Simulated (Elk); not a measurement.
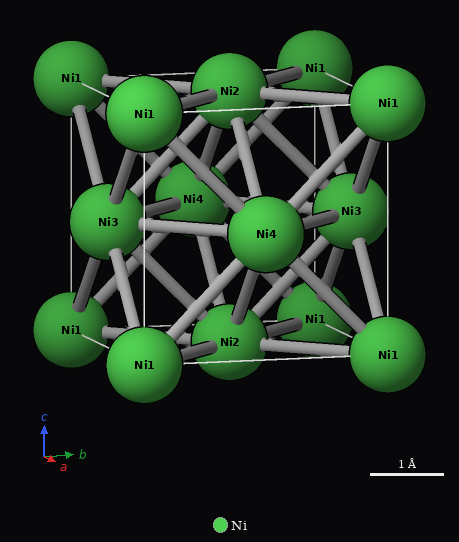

Figure 1. The structure as given in the input (ball-and-stick view of the cell of the calculation, seen slightly off an axis; atoms are numbered from 1 in the order of the input).

**Density-of-states calculation, with input and output: Ni**

System: Ni (4 atoms in the cell).
Method: DFT, PBE, all-electron APW+lo, core hole, Dirac cores, scalar-relativistic bands, spin-polarised (Elk 11.2.3 (patched build)).

The structure was built on a prototype by a generator; it need not be a known phase. It belongs to a series of runs on one base structure; here: hole of 1 electron in 2p3/2 of atom 1 (Ni).

### Standard output
```
┌─────────────────────────────────┐
│ Elk code version 11.2.3 started │
└─────────────────────────────────┘

Info(readinput): the functional depends on the density's gradient
 twice the muffin-tin radial points are taken where nrmtscf is not given

┌──────────────────┐
│ Current task : 0 │
└──────────────────┘

Warning(gndstate): core states of species 1 leak from the muffin-tin :   0.5699409791E-03

Warning(gndstate): core states of species 2 leak from the muffin-tin :   0.6859118530E-03

┌───────────────────┐
│ Current task : 10 │
└───────────────────┘

Info(writedos):
 Total density of states written to TDOS.OUT

 Partial density of states written to PDOS_Sss_Aaaaa.OUT
 for all species and atoms

 Spin-quantisation axis :    0.000000000       0.000000000       1.000000000

 Eigenvalues of a random matrix symmetrised with the site
 symmetries in the Yₗₘ basis written to ELMIREP.OUT for all
 species and atoms. Degenerate eigenvalues correspond to
 irreducible representations of each site symmetry group

 Interstitial density of states written to IDOS.OUT

 Fermi energy is at zero in plots

 DOS units are states/Hartree/unit cell

┌──────────────────┐
│ Elk code stopped │
└──────────────────┘
```

### INFO.OUT (set-up, first and last loops)
```
┌─────────────────────────┐
│ Elk code version 11.2.3 │
└─────────────────────────┘

All units are atomic (Hartree, Bohr, etc.)

┌─────────────────────────────────────────────────┐
│ Ground-state run starting from atomic densities │
└─────────────────────────────────────────────────┘

Lattice vectors :
   6.650706747       0.000000000       0.000000000
   0.000000000       6.650706747       0.000000000
   0.000000000       0.000000000       6.650706747

Reciprocal lattice vectors :
  0.9447394911       0.000000000       0.000000000
   0.000000000      0.9447394911       0.000000000
   0.000000000       0.000000000      0.9447394911

Unit cell volume      :    294.1733973
Brillouin zone volume :   0.8432108944

Muffin-tin inner radius fraction :   0.1000000000E-01

Nuclei treated as point charges

Species : 1 (Ni_h1)
 parameters loaded from : Ni_h1.in
 name : nickel
 nuclear charge    :   -28.00000000
 electronic charge :    28.00000000
 atomic mass :    106991.5231
 muffin-tin radius :    2.230000000
 number of radial points in muffin-tin :    749
 inner part over the whole radius :   0.9861208080E-02
 number on inner part of muffin-tin    :    533
 approximate nuclear radius :   0.7325707712E-04
 number of mesh points to nuclear radius :    266
 atomic positions (lattice), magnetic fields (Cartesian) :
  1 :   0.00000000  0.00000000  0.00000000    0.00000000  0.00000000 -0.50000000

Species : 2 (Ni)
 parameters loaded from : Ni.in
 name : nickel
 nuclear charge    :   -28.00000000
 electronic charge :    28.00000000
 atomic mass :    106991.5231
 muffin-tin radius :    2.230000000
 number of radial points in muffin-tin :    749
 inner part over the whole radius :   0.9861208080E-02
 number on inner part of muffin-tin    :    533
 approximate nuclear radius :   0.7325707712E-04
 number of mesh points to nuclear radius :    266
 atomic positions (lattice), magnetic fields (Cartesian) :
  1 :   0.50000000  0.50000000  0.00000000    0.00000000  0.00000000 -0.50000000
  2 :   0.50000000  0.00000000  0.50000000    0.00000000  0.00000000 -0.50000000
  3 :   0.00000000  0.50000000  0.50000000    0.00000000  0.00000000 -0.50000000

Total number of atoms per unit cell :    4
Total muffin-tin volume :    185.8074785
 ratio of muffin-tin to unit cell volume :   0.6316257018

Spin treatment :
 spin-polarised
 global magnetic field (Cartesian) :    0.000000000       0.000000000       0.000000000
 collinear magnetisation in z-direction

Number of Bravais lattice symmetries :   48
Number of crystal symmetries         :   48
Crystal has inversion symmetry
Real symmetric eigensolver will be used

k-point grid :      7     7     7
k-point offset :    0.000000000       0.000000000       0.000000000
k-point set is reduced with full crystal symmetry group
Total number of k-points :       20

Muffin-tin radius times maximum |G+k| :    7.000000000
 using average radius
Maximum |G+k| for APW functions       :    3.139013453
Maximum (1/2)|G+k|²                   :    4.926702729
Maximum |G| for potential and density :    12.00000000
Constant for pseudocharge density :    7
 order of it for each species :   14  14
 order of it for pair densities of each species (exact exchange by exxq0 0: 14) :   10  10
Radial integration step length :    4

G-vector grid sizes :     27    27    27
Number of G-vectors :     8601

Maximum angular momentum used for
 APW functions            :    8
 outer part of muffin-tin :    6
 inner part of muffin-tin :    3

Total nuclear charge    :   -112.0000000
Total core charge       :    47.00000000
Total valence charge    :    65.00000000
Total excess charge     :    0.000000000
Total electronic charge :    112.0000000

Effective Wigner radius, rₛ :   0.8559181872

Number of empty states         :     48
Total number of valence states :    162
Total number of core states    :     48

Third-order local-orbitals added for an l without core states : T
Total number of local-orbitals :     88

Exchange-correlation functional :     20     0     0
 Perdew-Burke-Ernzerhof, Phys. Rev. Lett. 77, 3865 (1996)
 gradient requirement :    1
 generalised gradient approximation (GGA)

Smearing type :    3
 Fermi-Dirac
Smearing width :   0.3000000000E-02
Effective electronic temperature (K) :    947.3250744

Mixing type :    3
 Broyden mixing, J. Phys. A: Math. Gen. 17, L317 (1984)

Kohn-Sham potential initialised from atomic data

┌──────────────────────────────┐
│ Self-consistent loop started │
└──────────────────────────────┘

┌─────────────────┐
│ Loop number : 1 │
└─────────────────┘

Energies :
 Fermi                       :     0.21210431273325
 sum of occupied eigenvalues :     -3492.1120738752
 electron kinetic            :      6146.5942332656
 core electron kinetic       :      5491.2783210309
 Coulomb                     :     -11946.680299133
 Coulomb potential           :     -9303.0164009853
 nuclear-nuclear             :     -1080.9473344229
 electron-nuclear            :     -12470.489536907
 Hartree                     :      1604.7565721969
 Madelung                    :     -7295.1720986399
 xc potential                :     -335.41820757252
 xc effective B-field        :    -0.11059728641784
 external B-field            :      0.0000000000000
 exchange                    :     -247.09356280034
 correlation                 :     -5.3681402478033
 electron entropic           :    -0.56685322440588E-02
 total energy                :     -6052.5534374473
 (external B-field energy excluded from total)

Charges :
 core                        :    47.00000000
 valence                     :    65.00000000
 interstitial                :    4.338399895
 muffin-tins (core leakage)
  species : 1 (Ni_h1)
   atom 1                    :    26.97394443     (  0.5669480123E-03)
  species : 2 (Ni)
   atom 1                    :    26.89588523     (  0.6874985915E-03)
   atom 2                    :    26.89588523     (  0.6874985915E-03)
   atom 3                    :    26.89588523     (  0.6874985915E-03)
 total in muffin-tins        :    107.6616001
 total calculated charge     :    111.9966378
 total charge                :    112.0000000
 error                       :   0.3362232803E-02

Moments :
 interstitial                :  -0.2618575832
 muffin-tins
  species : 1 (Ni_h1)
   atom 1                    :   0.4250888964
  species : 2 (Ni)
   atom 1                    :    1.179857350
   atom 2                    :    1.179857350
   atom 3                    :    1.179857350
 total in muffin-tins        :    3.964660947
 total moment                :    3.702803363

┌─────────────────┐
│ Loop number : 2 │
└─────────────────┘

Energies :
 Fermi                       :     0.21256679124646
 sum of occupied eigenvalues :     -3492.0388765879
 electron kinetic            :      6138.4013137443
 core electron kinetic       :      5487.2204978980
 Coulomb                     :     -11946.818746290
 Coulomb potential           :     -9302.9225310090
 nuclear-nuclear             :     -1080.9473344229
 electron-nuclear            :     -12470.863422125
 Hartree                     :      1604.9920102575
 Madelung                    :     -7295.3574807857
 xc potential                :     -327.40181153192
 xc effective B-field        :    -0.10976148720244
 external B-field            :      0.0000000000000
 exchange                    :     -247.10748220069
 correlation                 :     -5.3681539327740
 electron entropic           :    -0.56551174801707E-02
 total energy                :     -6060.8987237969
 (external B-field energy excluded from total)

Charges :
 core                        :    47.00000000
 valence                     :    65.00000000
 interstitial                :    4.332538979
 muffin-tins (core leakage)
  species : 1 (Ni_h1)
   atom 1                    :    26.97344550     (  0.5668478177E-03)
  species : 2 (Ni)
   atom 1                    :    26.89800517     (  0.6871432931E-03)
   atom 2                    :    26.89800517     (  0.6871432931E-03)
   atom 3                    :    26.89800517     (  0.6871432931E-03)
 total in muffin-tins        :    107.6674610
 total calculated charge     :    111.9966393
 total charge                :    112.0000000
 error                       :   0.3360719055E-02

Moments :
 interstitial                :  -0.2619500154
 muffin-tins
  species : 1 (Ni_h1)
   atom 1                    :   0.4221177781
  species : 2 (Ni)
   atom 1                    :    1.175158874
   atom 2                    :    1.175158874
   atom 3                    :    1.175158874
 total in muffin-tins        :    3.947594400
 total moment                :    3.685644385

RMS change in Kohn-Sham potential (target) :    4.008743803     (  0.1000000000E-05)
Absolute change in total energy (target)   :    8.345286350     (  0.1000000000E-04)

[... loops left out ...]

┌──────────────────┐
│ Loop number : 24 │
└──────────────────┘

Energies :
 Fermi                       :     0.28751048971635
 sum of occupied eigenvalues :     -3478.9705361804
 electron kinetic            :      6149.3675756807
 core electron kinetic       :      5491.2912891307
 Coulomb                     :     -11948.661535658
 Coulomb potential           :     -9300.0438019343
 nuclear-nuclear             :     -1080.9473344229
 electron-nuclear            :     -12477.747212369
 Hartree                     :      1610.0330111340
 Madelung                    :     -7298.6396346911
 xc potential                :     -328.27953144134
 xc effective B-field        :    -0.14777100347115E-01
 external B-field            :      0.0000000000000
 exchange                    :     -247.35834414889
 correlation                 :     -5.3685603111694
 electron entropic           :    -0.37653216963911E-02
 total energy                :     -6052.0246297593
 (external B-field energy excluded from total)

Charges :
 core                        :    47.00000000
 valence                     :    65.00000000
 interstitial                :    4.118671566
 muffin-tins (core leakage)
  species : 1 (Ni_h1)
   atom 1                    :    26.99784989     (  0.5699408355E-03)
  species : 2 (Ni)
   atom 1                    :    26.96115952     (  0.6859120257E-03)
   atom 2                    :    26.96115952     (  0.6859120257E-03)
   atom 3                    :    26.96115952     (  0.6859120257E-03)
 total in muffin-tins        :    107.8813284
 total calculated charge     :    111.9966863
 total charge                :    112.0000000
 error                       :   0.3313690017E-02

Moments :
 interstitial                :   0.6919860646E-01
 muffin-tins
  species : 1 (Ni_h1)
   atom 1                    :   0.5507011491E-02
  species : 2 (Ni)
   atom 1                    :  -0.4328041386
   atom 2                    :  -0.4328041386
   atom 3                    :  -0.4328041386
 total in muffin-tins        :   -1.292905404
 total moment                :   -1.223706798

RMS change in Kohn-Sham potential (target) :   0.7426089176E-06 (  0.1000000000E-05)
Absolute change in total energy (target)   :   0.6804057193E-05 (  0.1000000000E-04)

Convergence targets achieved

┌──────────────────┐
│ Loop number : 25 │
└──────────────────┘

Energies :
 Fermi                       :     0.28751126378011
 sum of occupied eigenvalues :     -3478.9705574228
 electron kinetic            :      6149.3675924045
 core electron kinetic       :      5491.2912807785
 Coulomb                     :     -11948.661566408
 Coulomb potential           :     -9300.0438046942
 nuclear-nuclear             :     -1080.9473344229
 electron-nuclear            :     -12477.747267936
 Hartree                     :      1610.0330359510
 Madelung                    :     -7298.6396640610
 xc potential                :     -328.27956090001
 xc effective B-field        :    -0.14782156497538E-01
 external B-field            :      0.0000000000000
 exchange                    :     -247.35834850091
 correlation                 :     -5.3685601093332
 electron entropic           :    -0.37651473696466E-02
 total energy                :     -6052.0246477612
 (external B-field energy excluded from total)

Charges :
 core                        :    47.00000000
 valence                     :    65.00000000
 interstitial                :    4.118672271
 muffin-tins (core leakage)
  species : 1 (Ni_h1)
   atom 1                    :    26.99785040     (  0.5699409791E-03)
  species : 2 (Ni)
   atom 1                    :    26.96115911     (  0.6859118530E-03)
   atom 2                    :    26.96115911     (  0.6859118530E-03)
   atom 3                    :    26.96115911     (  0.6859118530E-03)
 total in muffin-tins        :    107.8813277
 total calculated charge     :    111.9966863
 total charge                :    112.0000000
 error                       :   0.3313694203E-02

Moments :
 interstitial                :   0.6923550671E-01
 muffin-tins
  species : 1 (Ni_h1)
   atom 1                    :   0.5512469363E-02
  species : 2 (Ni)
   atom 1                    :  -0.4328729397
   atom 2                    :  -0.4328729397
   atom 3                    :  -0.4328729397
 total in muffin-tins        :   -1.293106350
 total moment                :   -1.223870843

┌──────────────────────────────┐
│ Self-consistent loop stopped │
└──────────────────────────────┘

Warning : core states of species 1 leak from the muffin-tin :   0.5699409791E-03

Warning : core states of species 2 leak from the muffin-tin :   0.6859118530E-03

Wrote STATE.OUT
```

### File EVALCORE.OUT
```
Species :    1 (Ni_h1), atom :    1
 n =  1, l =  0, k =  1 :   -303.8921268
 n =  2, l =  0, k =  1 :   -36.79322485
 n =  2, l =  1, k =  1 :   -32.43768567
 n =  2, l =  1, k =  2 :   -31.77227513
 n =  3, l =  0, k =  1 :   -3.599125796

Species :    2 (Ni), atom :    1
 n =  1, l =  0, k =  1 :   -301.1434586
 n =  2, l =  0, k =  1 :   -35.48369457
 n =  2, l =  1, k =  1 :   -30.87613452
 n =  2, l =  1, k =  2 :   -30.23352890
 n =  3, l =  0, k =  1 :   -3.495930627

Species :    2 (Ni), atom :    2
 n =  1, l =  0, k =  1 :   -301.1434586
 n =  2, l =  0, k =  1 :   -35.48369457
 n =  2, l =  1, k =  1 :   -30.87613452
 n =  2, l =  1, k =  2 :   -30.23352890
 n =  3, l =  0, k =  1 :   -3.495930627

Species :    2 (Ni), atom :    3
 n =  1, l =  0, k =  1 :   -301.1434586
 n =  2, l =  0, k =  1 :   -35.48369457
 n =  2, l =  1, k =  1 :   -30.87613452
 n =  2, l =  1, k =  2 :   -30.23352890
 n =  3, l =  0, k =  1 :   -3.495930627
```

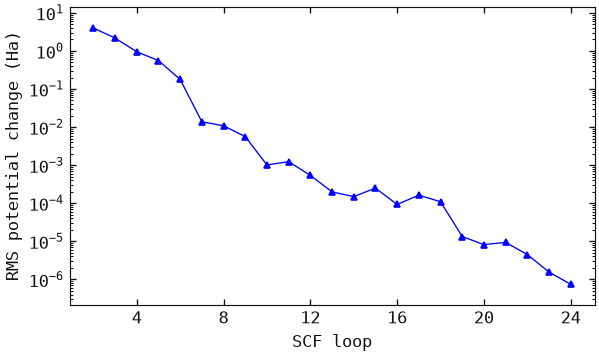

Figure 2. Convergence of the self-consistent field: RMS potential change against the SCF loop. The residual falls almost steadily, with no more than small rises.

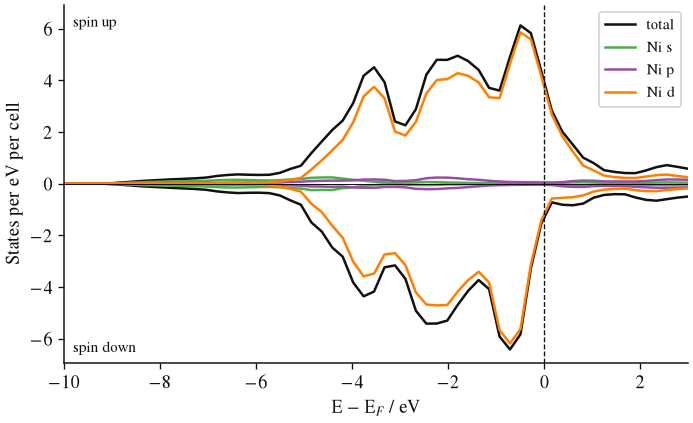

Figure 3. Density of states (resolved by atom and angular momentum inside the muffin-tin spheres), with energies from the Fermi level.

The run was set up as follows.

### Input (elk.in)
```
tasks
  0
  10

xctype
  20

rgkmax
  7.0

gmaxvr
  12.0

lmaxapw
  8

lmaxo
  6

lmaxi
  3

nrmtscf
  1.5

nempty
  12

epspot
  1e-06

epsengy
  1e-05

maxscl
  120

lradstp
  4

swidth
  0.003

reducebf
  0.5

spinpol
  .true.

sppath
  './'

avec
  6.65070674675 0.00000000000 0.00000000000
  0.00000000000 6.65070674675 0.00000000000
  0.00000000000 0.00000000000 6.65070674675

atoms
  2
  'Ni_h1.in'
  1
  0.000000000000 0.000000000000 0.000000000000   0.000 0.000 -0.500
  'Ni.in'
  3
  0.500000000000 0.500000000000 0.000000000000   0.000 0.000 -0.500
  0.500000000000 0.000000000000 0.500000000000   0.000 0.000 -0.500
  0.000000000000 0.500000000000 0.500000000000   0.000 0.000 -0.500

ngridk
  7 7 7

wplot
  150 100 1
  -0.45 0.75
```

Run as:
```bash
OMP_NUM_THREADS=1 elk
```

### Key numbers

| quantity | value |
| --- | --- |
| outcome | converged |
| space group (tolerance 0.01 Å) | Fm-3m (225) |
| total energy | −6052.024648 hartree |
| Fermi energy | 0.287511 hartree |
| hardware | 1 thread of Arm Neoverse V1, 24 GiB of memory available, shared host |
| wall time | 2.8 min |
| peak memory | 0.12 GiB |

The electronic state found may not be the lowest one. The program warns: core states of species 1 leak from the muffin-tin; core states of species 2 leak from the muffin-tin.
